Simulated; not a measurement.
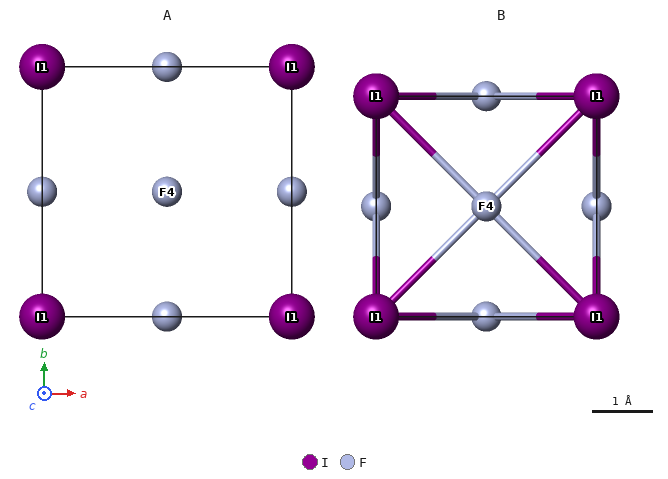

Two geometries of solid IF₃ (built on the Cu3Au (L1_2)_221 type) (coarse preliminary run), drawn at one scale. One is the start of a relaxation, the other its converged end. The picture is a ball-and-stick view of the cell of the calculation, seen along the c axis.

All numbers below come from DFT PBE, scalar-relativistic, plane waves, PAW. Settings: plane-wave cutoff 420 eV; k-point mesh 4 × 4 × 4; occupations gaussian; smearing width 0.1 eV; no spin polarisation; cell and atoms relaxed; force threshold 0.04 eV/Å; at most 70 steps.

**Which geometry has the lower energy?**

Structure B is the relaxed one. Case: Cu3Au (L1_2) type (Pm-3m, No. 221). No atom moves by more than 0.005 Å relative to the cell. The volume changes by −31.2 %, with a = b = c 4.162 → 3.674 Å (−11.7 %). Some distances before and after: F–I 2.943 → 2.598 Å. The space group stays Pm-3m (No. 221). After 5 accepted moves (7 points after the start) the energy has fallen by 1.488 eV per cell of the calculation. All forces vanish by symmetry, so only the cell relaxes. The pressure goes from −13.94 to −0.02 GPa. The SCF was repeated twice at an unchanged geometry on a basis and grid sized afresh for the cell, which shifted the energy by 16.2 meV per cell of the calculation at most.

Limits of the set-up: the k-point mesh may be coarse for a cell with partly filled bands; without a dispersion correction the spacing of layers or molecules that only dispersion holds together is unreliable.

Cost: the PBE cell relaxation behind this (4 atoms in its input) took 5 s of wall time on one thread of Intel Xeon 6975P-C (Granite Rapids), with a peak memory of 0.37 GiB. Launch command: `dft run input.yaml --threads 1 --pin off --max-ram 2560MiB --backend cpu --events-out ev --progress --plain --runs-dir out`. The host was shared, and the program was a development build.
